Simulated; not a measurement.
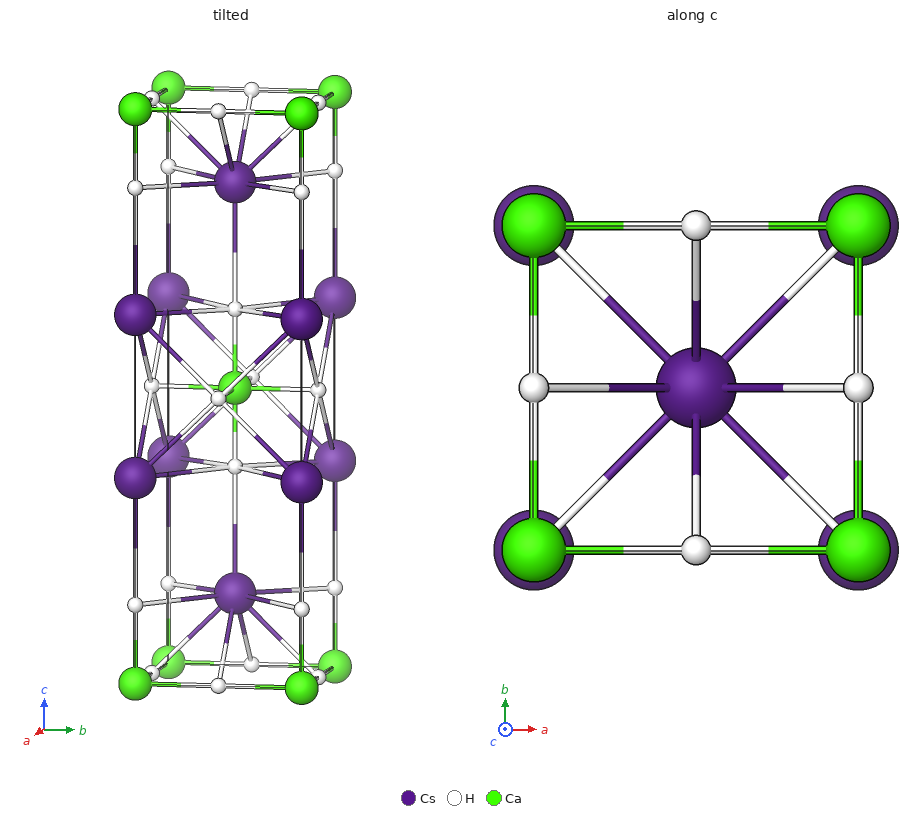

The image is a ball-and-stick drawing of a crystal, viewed slightly off an axis and along the c axis. The edges of the conventional unit cell are marked. Cell: a = 4.40 Å, b = 4.40 Å, c = 15.02 Å, α = 90.00°, β = 90.00°, γ = 90.00°.

The geometry is that of a generated cell, made by putting these elements into a known structure type (the compound may or may not exist in this form), without relaxation. It was run through an electronic-structure code as a DFT input.

What can be read from this drawing?

Its composition is Cs₂CaH₄. Space group I4/mmm (No. 139), lattice body-centred tetragonal. It has 14 atoms to the cell (4 Cs, 2 Ca, 8 H). Cs is linked to nine H at about 3.1 to 3.3 Å. The coordination shell of Ca holds six H in a distorted octahedral arrangement at about 2.1 to 2.2 Å. H takes two kinds of site: 4c with four Cs and two Ca in a distorted octahedral arrangement (about 3.1 Å to Cs, 2.2 Å to Ca); 4e with five Cs and one Ca in a distorted octahedral arrangement (about 3.1 to 3.3 Å to Cs, 2.1 Å to Ca). The bonds build a three-dimensional framework.

All computed values are from DFT, PAW plane waves, PBE. Settings: plane waves up to 420 eV, k-points about 0.25 Å⁻¹ apart, Fermi-Dirac smearing of 0.013 eV, no spin polarisation.

Metal or not?

A semiconductor at this level, with a gap of 2.83 eV on the k-mesh.

How are the electrons shared out in a Bader analysis?

Cs +0.71 e; Ca +1.41 e; H -0.71 e.

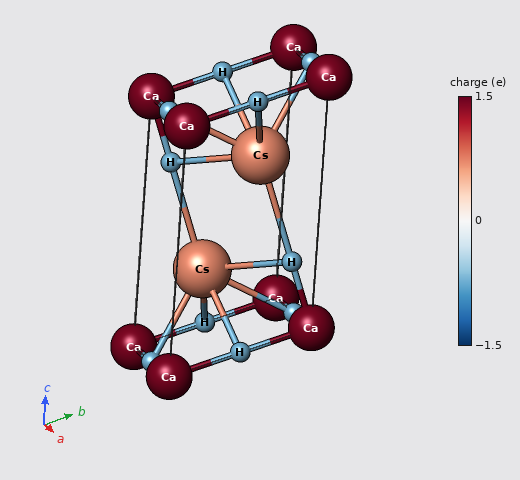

The atoms coloured by those charges. The run's cell of 7 atoms is drawn, so axes and origin can differ from the first picture.

Is the structure in equilibrium?

No. The largest force is 0.89 eV/Å, on H. The pressure is 4.1 GPa, so the cell would expand.

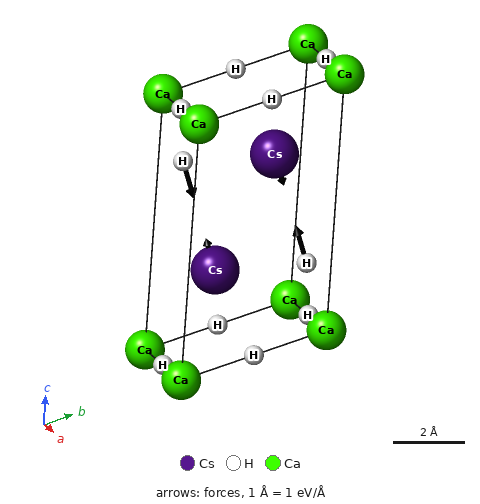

The forces as arrows. The run's cell of 7 atoms is drawn, so axes and origin can differ from the first picture.

The run behind this (7 atoms in its input) needed 54 s of wall time on one thread (processor not recorded). The program was a development build.
